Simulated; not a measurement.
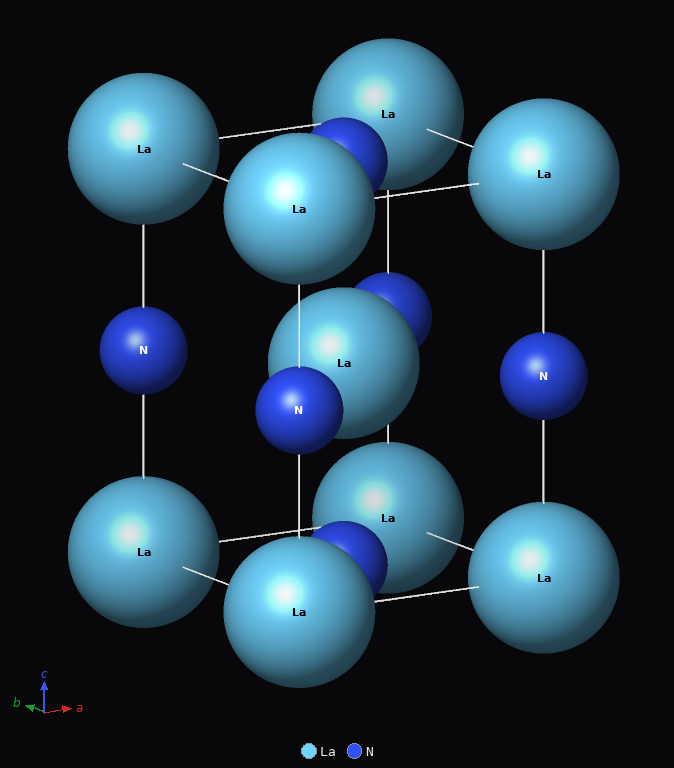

The image is a spheres-only drawing of a crystal, viewed from a general direction. One conventional unit cell is framed, with atoms on its boundary repeated.

LaN, space group Immm (No. 71), a = 3.65 Å, b = 3.85 Å, c = 5.31 Å, α = 90.00°, β = 90.00°, γ = 90.00°.

Theory: DFT, HSE06, plane waves, PAW. Numerical settings: a kinetic-energy cutoff of 420 eV, k-points about 0.35 Å⁻¹ apart, Fermi-Dirac smearing of 0.02 eV, no spin polarisation.

Predict the gap.

Answer. A semiconductor at this level, with a gap of 0.74 eV, direct.

Which way would the volume go on relaxing?

Answer. The computed pressure is -1.4 GPa (stretched: it would shrink). The stress isn't hydrostatic: its largest component is 4.3 GPa in size.

Origin of the cell: a structure type filled with these elements by a generator (whether the compound takes this form wasn't checked). The cell was then strained or its atoms displaced on purpose. It was run through an electronic-structure code as a DFT input.

Timing: the HSE06 single point behind this (2 atoms in its input) took 56 s of wall time on 4 threads of AMD EPYC 7R43 (Zen 3). The command was `dft run input.yaml --threads 4 --pin off --max-ram 3686MiB --backend cpu --events-out ev --progress --plain --runs-dir out`. The host was shared, so the time is rough. The program was a development build.
